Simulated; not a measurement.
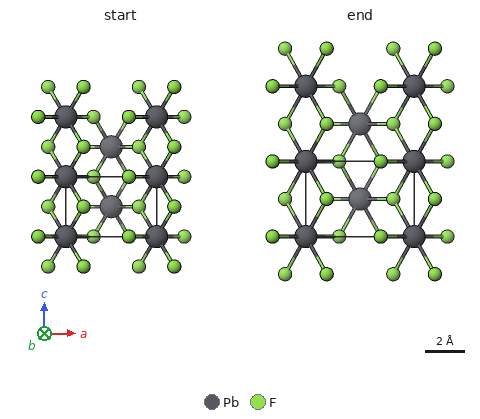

The structure of crystalline PbF2 (built on the rutile type) before (left) and after (right) a relaxation, at one scale.

Style: ball-and-stick. Shown: the cell of the calculation, repeated 1 × 1 × 2 with one cell outlined, along the b axis.

Theory: DFT, PBEsol, plane waves, PAW. Settings: plane-wave cutoff 420 eV; k-point mesh 4 × 4 × 8; occupations fermi dirac; smearing width 0.03 eV; no spin polarisation; cell and atoms relaxed; force threshold 0.01 eV/Å; at most 120 steps.

Describe what moved and what it gained.

The energy falls by 2302 meV per atom in 14 accepted moves (18 points after the start). The largest force component goes from 1.7 to under 0.0001 eV/Å. Pressure: 139.85 GPa at the start and 0.00 GPa at the end. The SCF was repeated 4 times at an unchanged geometry on a basis and grid sized afresh for the cell, which shifted the energy by 234 meV per atom at most. The largest moves relative to the cell, 0.022 Å, are those of F atoms. Pb stays in place. The volume changes by +78.7 %, with a = b 4.691 → 5.595 Å (+19.3 %), c 3.096 → 3.888 Å (+25.6 %). Some distances before and after: F–Pb 2.017 → 2.469 Å, F–Pb 2.023 → 2.435 Å. Among the angles between lasting bonds that change: F–Pb–F 100.2° → 103.9°, Pb–F–Pb 100.2° → 103.9°, F–Pb–F 79.8° → 76.1°. The space group stays P4_2/mnm (No. 136). The run took 87 s on 2 threads of AMD EPYC (Zen 3), on a shared host, peak memory 0.46 GiB.
